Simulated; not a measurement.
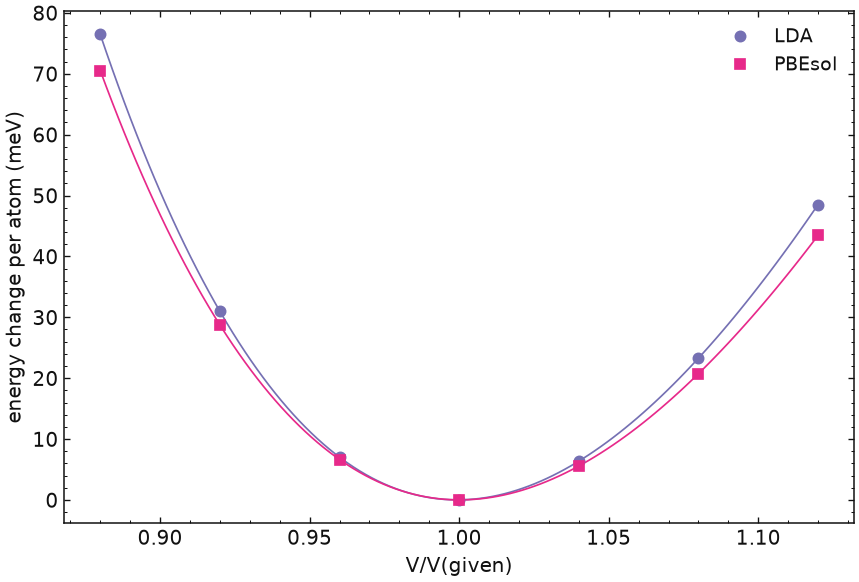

Plotted: energy change per atom against V/V(given), with one curve for each functional, for Cu (space group Fd-3m).

How it was computed, with an electronic-structure code: plane-wave DFT, scalar-relativistic PAW made under PBE with cores redone for the functional, no dispersion; the given relaxed cell is scaled uniformly, energy at zero smearing counts from the unscaled cell, pressure at the given Fermi-Dirac smearing is positive in compression. All runs: no spin polarisation.

```json
{"setting": "wave cutoff", "value": "420 eV"}
{"setting": "smearing width", "value": "0.1 eV"}
```

Settings that differ: LDA: k mesh 12×12×12; PBEsol: k mesh 17×17×17; V(given) differs: LDA 17.06 Å³/atom, PBEsol 17.89 Å³/atom.

Order the curves by fitted bulk modulus, smallest first.

PBEsol 67.8, LDA 78.3 GPa.

The computed values:

LDA:
| V/V(given) | energy change per atom (meV) |
| --- | --- |
| 0.88 | 76.46 |
| 0.92 | 30.99 |
| 0.96 | 7.02 |
| 1.00 | 0.00 |
| 1.04 | 6.37 |
| 1.08 | 23.29 |
| 1.12 | 48.51 |

PBEsol:
| V/V(given) | energy change per atom (meV) |
| --- | --- |
| 0.88 | 70.53 |
| 0.92 | 28.76 |
| 0.96 | 6.63 |
| 1.00 | 0.00 |
| 1.04 | 5.57 |
| 1.08 | 20.74 |
| 1.12 | 43.45 |

Cost: 14 timed runs behind this (inputs of 2 atoms) needed 1.4 to 2.3 s of wall time each (median 1.8 s), on 2 threads (processor not recorded). The program was a development build.
